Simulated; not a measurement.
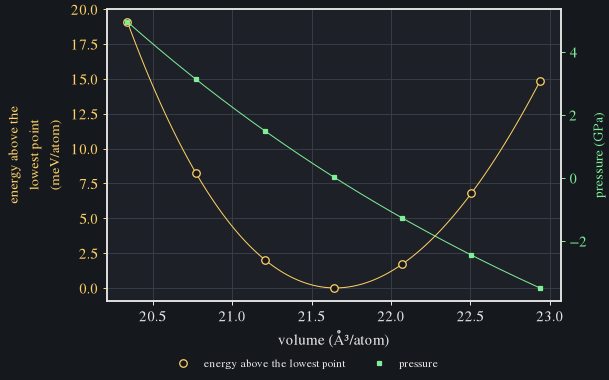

Computed with a development build: equation of state of a cubic crystal from periodic Kohn-Sham density functional theory without spin, third-order Birch-Murnaghan fit to the free energies; pressure corrected for the finite basis. Level: PBE.

```csv
setting,value
structure type,rock salt
atoms in cell,2
space group number,225
lattice centring,face-centred primitive
k mesh,17×17×17
occupation method,Fermi–Dirac
occupation width,0.06123 eV
wave cutoff,420 eV
datasets,soft-1 PAW
density tolerance,1e-07 eV
bands,12
density cutoff ratio,4
search for lower states,default
```

Figure. Energy above the lowest point and pressure against volume for BaO, space group Fm-3m (No. 225) (one of a set of cubic test structures, which need not be the stable phase).

A third-order Birch–Murnaghan fit gives V0 = 21.65 Å³/atom, B0 = 68.9 GPa and B′ = 4.6. The energy above the lowest point is 19.1 meV/atom at volume 20.34 Å³/atom and 14.8 meV/atom at 22.94 Å³/atom; the lowest computed point is at volume 21.64 Å³/atom (0.0 meV/atom), and no other minimum shows. The pressure falls from 4.951 GPa at volume 20.34 Å³/atom to −3.493 GPa at 22.94 Å³/atom, and changes sign near 21.65 Å³/atom.
